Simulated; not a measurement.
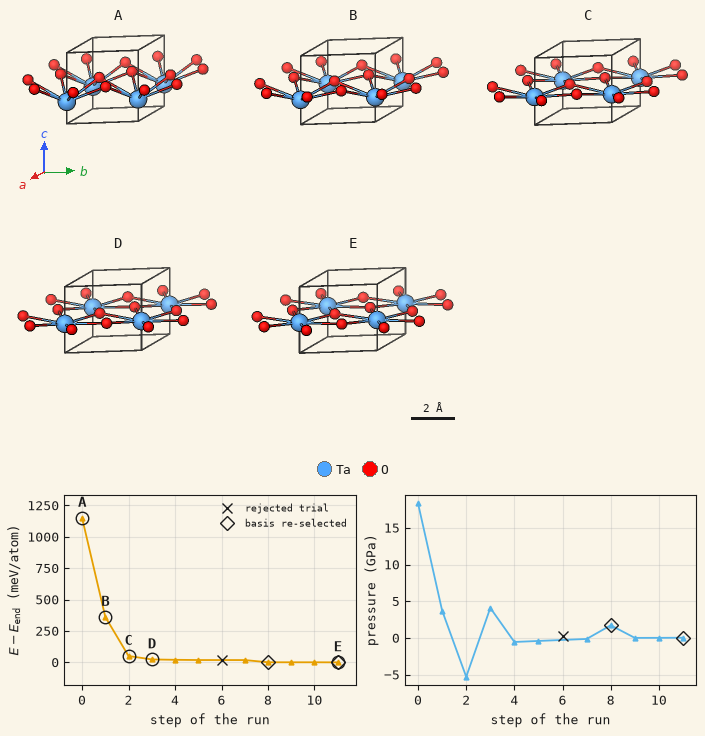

Frames of a relaxation of a crystal of TaO$_{2}$ (a generated structure, set up in P6mm) (coarse preliminary run), marked on the history of the run. A ball-and-stick model of the cell of the calculation, seen slightly off an axis.

The calculation used an electronic-structure code, DFT PBE, scalar-relativistic, plane waves, PAW. Set-up: plane-wave cutoff 420 eV; k-point mesh 6 × 6 × 6; occupations gaussian; smearing width 0.1 eV; no spin polarisation; cell and atoms relaxed; force threshold 0.04 eV/Å; at most 70 steps.

Q: Describe the path.

A: The largest move relative to the cell is that of the Ta atom, 0.48 Å along +c. Largest moves by element: Ta 0.48 Å, O 0.24 Å. Cell: a = b 3.366 → 3.665 Å (+8.9 %), c 3.404 → 3.179 Å (−6.6 %). Volume +10.7 %. Some distances before and after: Ta–Ta 3.366 → 3.665 Å, Ta–Ta 3.404 → 3.179 Å, O–Ta 2.136 → 2.119 Å. Among the angles between lasting bonds that change: O–Ta–O 130.9° → 173.8°, O–Ta–O 104.0° → 119.7°, Ta–O–Ta 104.0° → 119.7°. The space group stays P6mm (No. 183). Over 8 accepted moves (11 points after the start) the energy falls by 1151 meV per atom. Largest force component: 6 eV/Å at the start, 0.0025 eV/Å at the end. The pressure goes from 18.33 to 0.04 GPa. The line search rejected the trial step at point 6 of the run, counted from 0. The SCF was repeated twice at an unchanged geometry on a basis and grid sized afresh for the cell, which shifted the energy by 17.5 meV per atom at most. The run took 21 s on 1 thread of Intel(R) Xeon(R) Platinum 8259CL CPU @ 2.50GHz (Skylake/Cascade Lake), on a shared host, peak memory 0.36 GiB. Energy changes below include the shifts from bases selected anew. From step 0 to 1: the Ta atom moves most (0.17 Å), volume +6.0 %, energy −789 meV per atom. From step 1 to 2: the Ta atom moves most (0.19 Å), volume +4.8 %, energy −311 meV per atom. From step 2 to 3: the Ta atom moves most (0.07 Å), volume −2.8 %, energy −27.3 meV per atom. From step 3 to 11: the Ta atom moves most (0.06 Å), volume +2.6 %, energy −23.2 meV per atom.

Limits of the set-up: an odd number of electrons was run without spin polarisation, which fails if the electron would localise; without a dispersion correction the spacing of layers or molecules that only dispersion holds together is unreliable.
